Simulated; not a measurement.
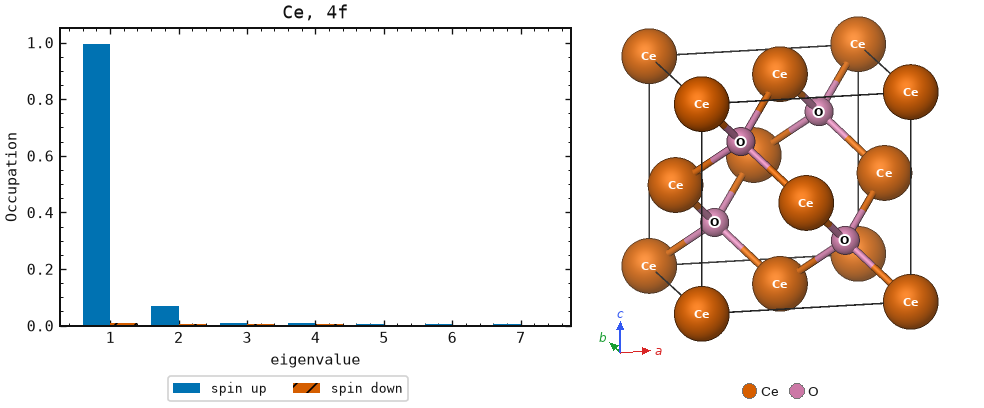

Eigenvalues of the local occupation matrix of the f shell (Löwdin-orthogonalised atomic projectors). The structure is drawn too.

The material is CeO, space group F-43m, 2 atoms in the cell, zincblende type.

Level of theory: DFT PBE+U, scalar-relativistic, plane waves, PAW, Ueff = 5 eV on Ce f, spin-polarised, 10×10×10 k mesh, Gaussian smearing of 0.05 eV.

### How many states of the shell are filled, counting eigenvalues over 0.6?

Counting eigenvalues over 0.6 as filled, Ce has 1 filled f state (f¹), 1 up and 0 down; the eigenvalues sum to 1.1. The small eigenvalues come from mixing with neighbours' orbitals.

The run may have settled in a state above the lowest, so this need not be the ground state. The structure was built from a prototype or by substitution, so it need not be a known phase. The occupations of the open shells lower the symmetry of the state. The cell is at −7 GPa in this functional.

The PBE+U single point behind this (2 atoms in its input) needed 29 s (wall time) on 2 threads of Arm Neoverse V1, with a peak memory of 0.58 GiB. The host was shared with other jobs. The program was a development build.
